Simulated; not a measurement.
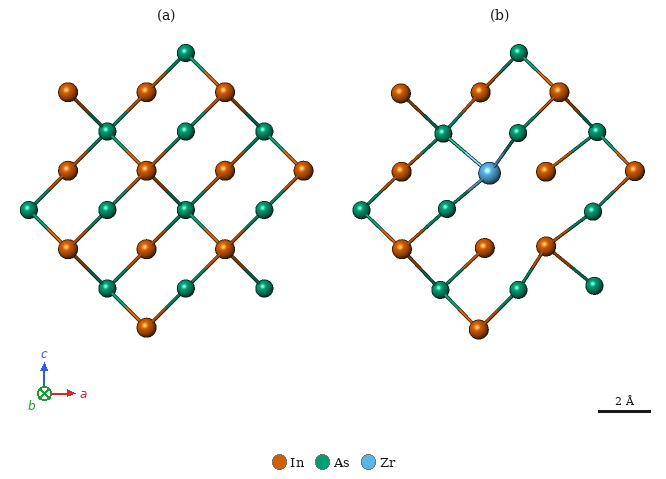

Left: perfect InAs. Right: the same region with a pair of point defects, after relaxing the atoms in a supercell of 64 sites. Style: ball-and-stick. Shown: the atoms within 6.0 Å of one point, in a slice 5.0 Å thick across the line of sight, along the b axis.

Computed with DFT, PBEsol, PAW, plane waves. Set-up: plane-wave cutoff 420 eV; k-point mesh 1 × 1 × 1; mesh shifted by (0.25, 0.25, 0.25); no spin polarisation. Fermi-Dirac smearing of 0.01 eV. The axes drawn are those of the host's conventional cell.

### What kind of defect was made?

An indium atom is replaced by zirconium and an arsenic atom is taken out (a vacancy), the two sites 2.6 Å apart.

The charge state of the cell is 0.

### How does the lattice respond?

In the host the In atom has 4 As at 2.64 Å; the Zr atom ends with 3 As at 2.61 to 2.70 Å. Around the empty As site the host had 4 In at 2.64 Å; after relaxation the nearest atoms are 3 In at 2.12 to 2.30 Å, 1 Zr at 2.17 Å. Of the host's atoms, an indium atom moves furthest from its site, by 0.64 Å. The Zr atom itself moves 0.53 Å from where it was put.

The PBEsol relaxation behind this (63 atoms in its input) took 11 s of wall time on one NVIDIA GB200 GPU, with 8 threads of Arm Neoverse V2. Command: `dft run in.yaml --threads 8 --pin off --max-ram 118750MiB --runs-dir r --events-out ev --progress --plain --backend cuda --devices 0, --max-vram 170GiB`. The machine was shared with other jobs. The program was a development build.
